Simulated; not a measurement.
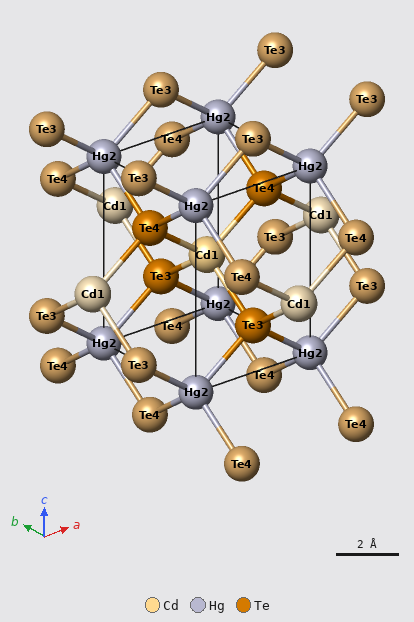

Figure 1. The structure as given in the input (ball-and-stick view of the cell of the calculation, seen at an oblique angle; neighbours outside the cell are drawn fainter; atoms are numbered from 1 in the order of the input). An atom can appear more than once, as a periodic image.

# What a change does: geometry relaxation on CdHgTe2

System: CdHgTe2 (P-4m2, 4 atoms in the cell).
Method of run A: DFT PBE, scalar-relativistic, plane waves, PAW, no spin polarisation.

The structure was made by a generator, so it may or may not be a known phase. Text and figures count atoms from 1; the logs count them from 0 in places.

**The input, run A**
```yaml
crystal:
  lattice:
    - [4.7414793019, 0.0, 0.0]
    - [0.0, 4.7414793019, 0.0]
    - [0.0, 0.0, 6.6871455233]
  atoms:
    - { symbol: Cd, position: [0.5, 0.5, 0.5] }
    - { symbol: Hg, position: [0.0, 0.0, 0.0] }
    - { symbol: Te, position: [0.5, 0.0, 0.2516469631] }
    - { symbol: Te, position: [0.0, 0.5, 0.7483530369] }
basis:
  ecutwfc: 420
kpoints:
  mp_grid: { grid: [10, 10, 8] }
hamiltonian:
  xc: pbe
scf:
  occupations: { method: gaussian, width: 0.1 }
output:
  forces: true
  stress: true
  eigenvalues: true
relax:
  adjacent_minimum: "off"
  f_tol: 0.01
  max_steps: 30
  cell: { stress_tol: 0.1, fix: [volume] }
```

Command:
```bash
dft run input.yaml --threads 1 --pin off --max-ram 2560MiB --backend cpu --events-out ev --progress --plain --runs-dir out
```

Hardware: 1 thread of Intel Xeon (Granite Rapids), 32 GiB of memory available, shared host.

**Output, shortened to warnings, some set-up lines, iterations and results (run A)**
```
Basis set: ecut = 420 eV, 2927 PW (Γ), exchange–correlation on 64×64×90 points (8 copies of the dense FFT grid, shifted against one another)
Symmetry: 8 space group operations
k-points: 105 of 800 (time reversal used)
Initial density: superposition of atomic densities (neutral atoms: chi_scale 0, normalization atom), corrected by the library's trained network
[...]
SCF iter   1: F=—  HF=-36029.059977 eV  |F-HF|=—  |Δ(HF+E_count)|=         —  Δρ=1.13e-3  dr2=4.40e-3  ethr=1.77e-3  ⟨swp⟩=8.1  Hψ=19087  notcnv=0  defer=9
SCF iter   2: F=—  HF=-36029.060377 eV  |F-HF|=—  |Δ(HF+E_count)|=   3.99e-4  Δρ=7.38e-4  dr2=1.83e-3  ethr=6.11e-6  ⟨swp⟩=2.1  Hψ=7366  notcnv=0  defer=21
SCF iter   3: F=—  HF=-36029.060499 eV  |F-HF|=—  |Δ(HF+E_count)|=   1.22e-4  Δρ=3.41e-4  dr2=1.78e-4  ethr=2.54e-6  ⟨swp⟩=2.0  Hψ=6227  notcnv=0  defer=21
SCF iter   4: F=—  HF=-36029.060469 eV  |F-HF|=—  |Δ(HF+E_count)|=   2.93e-5  Δρ=1.08e-4  dr2=3.02e-5  ethr=2.47e-7  ⟨swp⟩=2.9  Hψ=8051  notcnv=0  defer=21
SCF iter   5: F=—  HF=-36029.060432 eV  |F-HF|=—  |Δ(HF+E_count)|=   3.74e-5  Δρ=5.01e-5  dr2=5.93e-6  ethr=4.19e-8  ⟨swp⟩=2.0  Hψ=6105  notcnv=0  defer=21
[... 6 lines ...]
SCF iter   3: F=—  HF=-36029.060442 eV  |F-HF|=—  |Δ(HF+E_count)|=   3.12e-8  Δρ=1.46e-6  dr2=4.41e-9  ethr=2.08e-11  ⟨swp⟩=2.0  Hψ=6033  notcnv=0
SCF iter   4: F=—  HF=-36029.060442 eV  |F-HF|=—  |Δ(HF+E_count)|=   1.51e-8  Δρ=3.34e-7  dr2=3.52e-10  ethr=6.13e-12  ⟨swp⟩=2.0  Hψ=6511  notcnv=0
SCF iter   5: F=-36029.060442 eV  HF=-36029.060442 eV  |F-HF|=1.46e-11  |Δ(HF+E_count)|=  8.59e-10  Δρ=1.91e-7  dr2=5.50e-11  ethr=1.00e-12  ⟨swp⟩=6.7  Hψ=17468  notcnv=0
SCF 2 converged in 5 iterations: F = -36029.060442 eV  dr2 = 5.50e-11
relax step   2: F+E_penalty+E_count = -36029.06044190 eV  Δ(F+E_penalty+E_count) = -3.337e-8 eV  max|allowed force component| = 1.947e-3 eV/Å  Δτ_max = 0.0000 Å  P = -0.928 …
basis re-selected at this cell: Δ(F+E_penalty+E_count) = -3.337e-8 eV, ΔP = +0.000 GPa vs the last step (what re-selecting the basis moved, of the pressure what is left beyond the Pulay correction that the steps carried, after the strain that the cell walked since its last selection, with what the …
SCF converged after 5 iterations
Free energy (F): -36029.060442 eV
Harris-Foulkes:  -36029.060442 eV  (|F-HF|=1.46e-11)
Internal energy: -36029.060098 eV  (E = F + TS)
E sigma→0 (E₀):  -36029.060270 eV
Entropy (-TS):   -0.000344 eV (-0.086 meV/atom)
Fermi energy:    6.687623 eV
--- Per-component energies (eV) ---
  E_band       = -1644.890691
  E_kinetic    = 1466.224470
  E_local      = -10667.920282  (includes V_loc(G=0)·N_el)
  E_nonlocal   = -514.313816
  E_hartree    = 5251.268703
  E_xc         = -643.664264
  E_vxc        = -689.339306  (∫ρ·V_xc dr)
  E_paw        = -23352.857567  (= ΣΔE_a)
  E_vpaw       = -1742.079463  (= ΣTr[D̂ρ^β])
  E_aug_tail   = 0.000600  (compensation charges beyond the density's cutoff)
  E_ewald      = -7567.797943
  E_smearing   = -0.000344  (= −TS)
  E_closure    = -0.000000  (closes the sum)
  Σ components = -36029.060442   (vs F -36029.060442, Δ=0.00e0)
--- Forces (eV/Å), atoms counted from 1 ---
  atom   1  Cd     0.00000000     0.00000000     0.00000000
  atom   2  Hg     0.00000000     0.00000000     0.00000000
  atom   3  Te    -0.00000000     0.00000000    -0.00194722
  atom   4  Te    -0.00000000     0.00000000     0.00194722
  max |Σ_I F_I| component: 4.16e-17 eV/Å
--- Stress (GPa, compression-positive) ---
       -0.934816       0.000000      -0.000000
        0.000000      -0.934816       0.000000
       -0.000000       0.000000      -0.914769
  P = ⅓ Tr σ = -0.9281 GPa (-9.281 kbar)
--- Relaxed structure (1 steps of the walk, 1 accepted, 1 SCFs on fresh bases) ---
  F+E_penalty+E_count = -36029.06044190 eV   max|allowed force component| = 1.947e-3 eV/Å   (the final SCF, on the basis selected at the relaxed cell)
  cell:  # Å, volume = 150.3379 Å³
    - [4.7414793019, 0.0, 0.0]
    - [0.0, 4.7414793019, 0.0]
    - [0.0, 0.0, 6.6871455233]
  atoms:
    - { symbol: Cd, position: [0.5, 0.5, 0.5] }
    - { symbol: Hg, position: [0.0, 0.0, 0.0] }
    - { symbol: Te, position: [0.5, 0.0, 0.2516469631] }
    - { symbol: Te, position: [0.0, 0.5, 0.7483530369] }
```

The input of run B differs as follows (lines with − go, lines with + come):
```diff
-  mp_grid: { grid: [10, 10, 8] }
+  mp_grid: { grid: [10, 10, 8], shift: [0.5, 0.5, 0.5] }
```

What does this change do to the results?

The free energy of run B is 0.10 meV per atom lower, which measures how much it depends on this numerical setting. A gap of 0.55 eV opens on the mesh, where run A has none. Between meshes this is a matter of sampling: the true gap is no larger than the smaller value. The number of SCF iterations is the same. The irreducible k-points go from 105 to 60. On the same kind of shared host run B took about 0.58 times as long.

**Output, shortened to warnings, some set-up lines, iterations and results (run B)**
```
Basis set: ecut = 420 eV, 2927 PW (Γ), exchange–correlation on 64×64×90 points (8 copies of the dense FFT grid, shifted against one another)
Symmetry: 8 space group operations
k-points: 60 of 800 (time reversal used)
Initial density: superposition of atomic densities (neutral atoms: chi_scale 0, normalization atom), corrected by the library's trained network
[...]
SCF iter   1: F=—  HF=-36029.060411 eV  |F-HF|=—  |Δ(HF+E_count)|=         —  Δρ=1.13e-3  dr2=4.39e-3  ethr=1.77e-3  ⟨swp⟩=8.1  Hψ=10966  notcnv=0  defer=6
SCF iter   2: F=—  HF=-36029.060777 eV  |F-HF|=—  |Δ(HF+E_count)|=   3.66e-4  Δρ=7.36e-4  dr2=1.82e-3  ethr=6.10e-6  ⟨swp⟩=2.0  Hψ=4204  notcnv=0  defer=12
SCF iter   3: F=—  HF=-36029.060899 eV  |F-HF|=—  |Δ(HF+E_count)|=   1.22e-4  Δρ=3.39e-4  dr2=1.77e-4  ethr=2.53e-6  ⟨swp⟩=2.0  Hψ=3561  notcnv=0  defer=12
SCF iter   4: F=—  HF=-36029.060870 eV  |F-HF|=—  |Δ(HF+E_count)|=   2.85e-5  Δρ=1.08e-4  dr2=3.01e-5  ethr=2.46e-7  ⟨swp⟩=2.9  Hψ=4582  notcnv=0  defer=12
SCF iter   5: F=—  HF=-36029.060846 eV  |F-HF|=—  |Δ(HF+E_count)|=   2.48e-5  Δρ=4.98e-5  dr2=5.87e-6  ethr=4.18e-8  ⟨swp⟩=2.0  Hψ=3501  notcnv=0  defer=12
[... 6 lines ...]
SCF iter   3: F=—  HF=-36029.060855 eV  |F-HF|=—  |Δ(HF+E_count)|=   3.04e-8  Δρ=1.47e-6  dr2=4.43e-9  ethr=2.04e-11  ⟨swp⟩=2.0  Hψ=3418  notcnv=0
SCF iter   4: F=—  HF=-36029.060855 eV  |F-HF|=—  |Δ(HF+E_count)|=   1.53e-8  Δρ=3.30e-7  dr2=3.45e-10  ethr=6.16e-12  ⟨swp⟩=2.0  Hψ=3720  notcnv=0
SCF iter   5: F=-36029.060855 eV  HF=-36029.060855 eV  |F-HF|=2.91e-11  |Δ(HF+E_count)|=  8.51e-10  Δρ=1.86e-7  dr2=5.30e-11  ethr=1.00e-12  ⟨swp⟩=6.7  Hψ=10032  notcnv=0
SCF 2 converged in 5 iterations: F = -36029.060855 eV  dr2 = 5.30e-11
relax step   2: F+E_penalty+E_count = -36029.06085540 eV  Δ(F+E_penalty+E_count) = -3.363e-8 eV  max|allowed force component| = 1.912e-3 eV/Å  Δτ_max = 0.0000 Å  P = -0.932 …
basis re-selected at this cell: Δ(F+E_penalty+E_count) = -3.363e-8 eV, ΔP = +0.000 GPa vs the last step (what re-selecting the basis moved, of the pressure what is left beyond the Pulay correction that the steps carried, after the strain that the cell walked since its last selection, with what the …
SCF converged after 5 iterations
Free energy (F): -36029.060855 eV
Harris-Foulkes:  -36029.060855 eV  (|F-HF|=2.91e-11)
Internal energy: -36029.060855 eV  (E = F + TS)
E sigma→0 (E₀):  -36029.060855 eV
Entropy (-TS):   -0.000001 eV (-0.000 meV/atom)
Fermi energy:    6.857936 eV
--- Per-component energies (eV) ---
  E_band       = -1644.896181
  E_kinetic    = 1466.220767
  E_local      = -10667.914294  (includes V_loc(G=0)·N_el)
  E_nonlocal   = -514.312187
  E_hartree    = 5251.264237
  E_xc         = -643.662387
  E_vxc        = -689.337062  (∫ρ·V_xc dr)
  E_paw        = -23352.859649  (= ΣΔE_a)
  E_vpaw       = -1742.082196  (= ΣTr[D̂ρ^β])
  E_aug_tail   = 0.000600  (compensation charges beyond the density's cutoff)
  E_ewald      = -7567.797943
  E_smearing   = -0.000001  (= −TS)
  E_closure    = 0.000000  (closes the sum)
  Σ components = -36029.060855   (vs F -36029.060855, Δ=0.00e0)
--- Forces (eV/Å), atoms counted from 1 ---
  atom   1  Cd    -0.00000000     0.00000000     0.00000000
  atom   2  Hg     0.00000000     0.00000000     0.00000000
  atom   3  Te    -0.00000000     0.00000000    -0.00191211
  atom   4  Te    -0.00000000     0.00000000     0.00191211
  max |Σ_I F_I| component: 2.34e-17 eV/Å
--- Stress (GPa, compression-positive) ---
       -0.940281       0.000000      -0.000000
        0.000000      -0.940281       0.000000
       -0.000000       0.000000      -0.914547
  P = ⅓ Tr σ = -0.9317 GPa (-9.317 kbar)
--- Relaxed structure (1 steps of the walk, 1 accepted, 1 SCFs on fresh bases) ---
  F+E_penalty+E_count = -36029.06085540 eV   max|allowed force component| = 1.912e-3 eV/Å   (the final SCF, on the basis selected at the relaxed cell)
  cell:  # Å, volume = 150.3379 Å³
    - [4.7414793019, 0.0, 0.0]
    - [0.0, 4.7414793019, 0.0]
    - [0.0, 0.0, 6.6871455233]
  atoms:
    - { symbol: Cd, position: [0.5, 0.5, 0.5] }
    - { symbol: Hg, position: [0.0, 0.0, 0.0] }
    - { symbol: Te, position: [0.5, 0.0, 0.2516469631] }
    - { symbol: Te, position: [0.0, 0.5, 0.7483530369] }
```

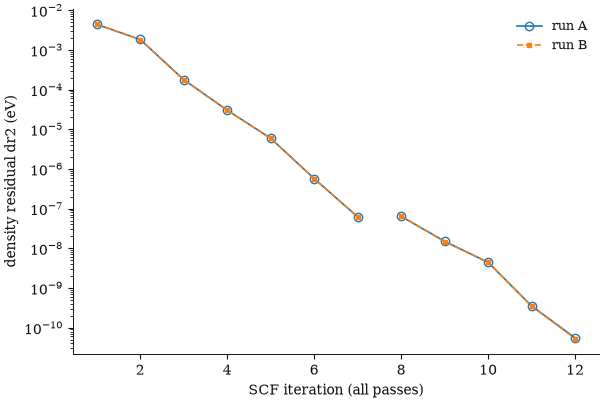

Figure 2. Convergence of the two runs: density residual dr2 against the SCF iteration. A break in a curve parts two SCF passes. Run A takes 12 iterations in all, and run B takes 12.

**The two runs side by side**

| quantity | run A | run B |
| --- | --- | --- |
| outcome | converged | converged |
| free energy per atom (eV) | −9007.2651 | −9007.2652 |
| gap on the mesh (eV) | 0.00 | 0.55 |
| pressure (GPa) | −0.93 | −0.93 |
| largest force (eV/Å) | 0.002 | 0.002 |
| SCF iterations | 12 | 12 |
| irreducible k-points | 105 | 60 |
| wall time (shared host) | 58 s | 33 s |

For both runs: Spin–orbit coupling is left out, which matters for Hg.
